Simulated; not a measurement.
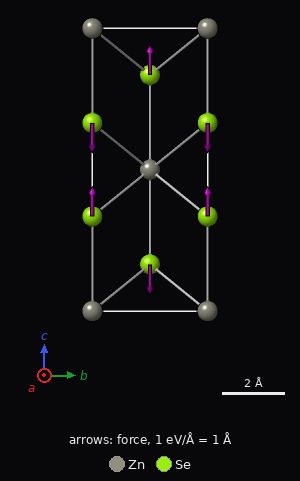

Starting geometry of a crystal of ZnSe2 (built on the MoSi2 (C11b)_139 type) (coarse preliminary run) with the computed forces as purple arrows. The picture is a ball-and-stick view of the conventional cell (2 times the calculation's cell), seen along the a axis. Lengths and directions refer to the drawn axes.

Case: MoSi2 (C11b) type (I4/mmm, No. 139).

Computed with an electronic-structure code, DFT PBE, scalar-relativistic, plane waves, PAW. Settings: plane-wave cutoff 420 eV; k-point mesh 6 × 6 × 6; occupations gaussian; smearing width 0.1 eV; no spin polarisation; cell and atoms relaxed; force threshold 0.04 eV/Å; at most 70 steps.

> What follows when this structure is relaxed?

It isn't relaxed: the largest force vector, on Se atoms, is 0.99 eV/Å. The atoms end up moving mostly along the starting forces (cosine between the two patterns 1.00). After 7 accepted moves (9 points after the start) the energy has fallen by 202 meV per atom. Largest force component: 0.99 eV/Å at the start, 0.0038 eV/Å at the end. Pressure: −4.50 GPa at the start and 0.00 GPa at the end. The line search rejected the trial step at point 2 of the run, counted from 0. At 1 point the geometry stayed and the basis and grid were re-selected for the new cell (energy shift of 0.2 meV per atom at most each time). The largest moves relative to the cell, 0.41 Å, are those of Se atoms. Zn stays in place. The volume changes by +2.5 %, with a = b 3.730 → 3.618 Å (−3.0 %), c 9.150 → 9.967 Å (+8.9 %). Among the contacts that change: Se–Zn 3.065 → 3.753 Å, Se–Se 3.020 → 2.461 Å, Se–Se 3.062 → 3.593 Å, Se–Zn 3.039 → 2.839 Å. The space group stays I4/mmm (No. 139).

Timing: the PBE cell relaxation behind this (3 atoms in its input) took 32 s of wall time on one thread of Arm Neoverse V1, with a peak memory of 0.36 GiB. The command was `dft run input.yaml --threads 1 --pin off --max-ram 2560MiB --backend cpu --events-out ev --progress --plain --runs-dir out`. The host was shared, and the program was a development build.
